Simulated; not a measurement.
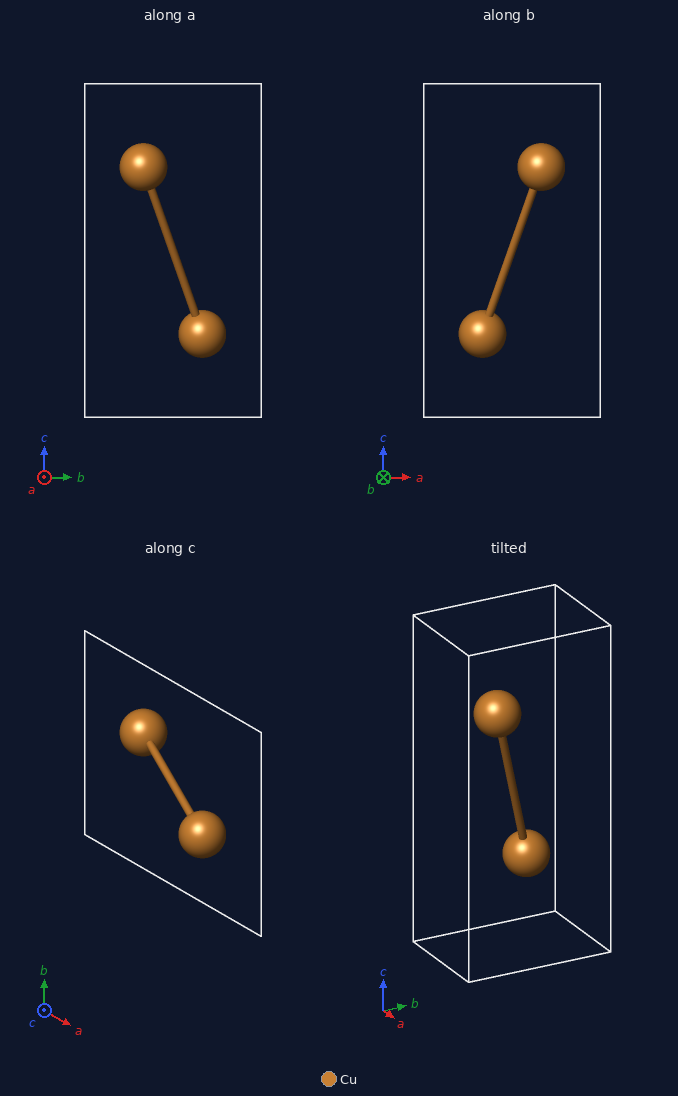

The image is a ball-and-stick drawing of a crystal, viewed along the a axis, along the b axis, along the c axis and slightly off an axis. The frame is the conventional unit cell; atoms at its boundary are shown with their periodic copies.

Lattice parameters: a = 2.688 Å, b = 2.688 Å, c = 4.401 Å, α = 90.00°, β = 90.00°, γ = 120.00°. Put a along x and b in the xy plane.

Give the structure in the form of a POSCAR file.

Answer.
```
Cu
1.0
     2.688    0.000    0.000
    -1.344    2.328    0.000
     0.000    0.000    4.401
Cu
2
Direct
  0.3333 0.6667 0.2500
  0.6667 0.3333 0.7500
```

The cell started as a structure type filled with this element by a generator (whether the element takes this form wasn't checked). Earlier steps of the study may have refined or changed the cell and positions. It went into a calculation with the program.

At this level of theory the cell isn't at rest (stretched, at -11 GPa), so its distances can differ from those at equilibrium, the more so the softer the solid.

Run time: the revPBE equation of state behind this (2 atoms in its input) needed 3.5 s of wall time on 2 threads (processor not recorded). The program was a development build.
